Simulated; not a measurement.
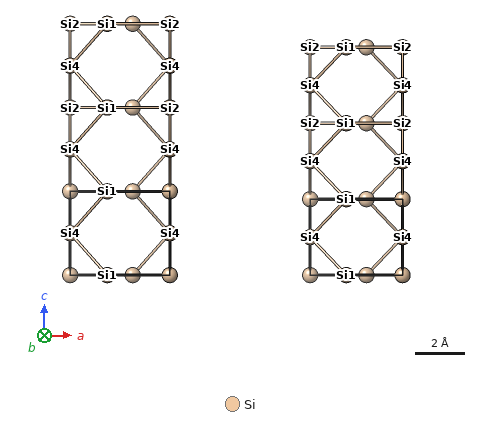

Two geometries of a crystal of Si (a generated structure, set up in P-62m) (coarse preliminary run), drawn at one scale. One is the start of a relaxation, the other its converged end. Style: ball-and-stick. Shown: the cell of the calculation, repeated 1 × 1 × 3 with one cell outlined, along the b axis.

These are results of DFT PBE, scalar-relativistic, plane waves, PAW, not measurements. (plane-wave cutoff 420 eV; k-point mesh 6 × 6 × 6; occupations gaussian; smearing width 0.1 eV; no spin polarisation; cell and atoms relaxed; force threshold 0.04 eV/Å; at most 70 steps)

**Which geometry has the lower energy?**

The left one is the relaxed one. The energy falls by 304 meV per atom in 4 accepted moves (5 points after the start). Largest force component: 0.11 eV/Å at the start, 0.029 eV/Å at the end. Pressure: 31.71 GPa at the start and 0.11 GPa at the end. The SCF was repeated once at an unchanged geometry on a basis and grid sized afresh for the cell, which shifted the energy by 2.7 meV per atom at most. The largest moves relative to the cell, 0.088 Å, are those of Si atoms. Cell: a = b 4.427 → 4.774 Å (+7.8 %), c 3.151 → 3.476 Å (+10.3 %). Volume +28.3 %. Among the contacts that change: Si–Si 2.366 → 2.609 Å, Si–Si 2.341 → 2.487 Å. Among the angles between lasting bonds that change: Si–Si–Si 78.7° → 72.4°, Si–Si–Si 138.7° → 132.4°, Si–Si–Si 161.3° → 167.6°. The space group stays P-62m (No. 189).

Timing: the PBE cell relaxation behind this (4 atoms in its input) took 30 s on one thread of Arm Neoverse N1, with a peak memory of 0.32 GiB. The command was `dft run input.yaml --threads 1 --pin off --max-ram 2560MiB --backend cpu --events-out ev --progress --plain --runs-dir out`. The host was shared, and the program was a development build.
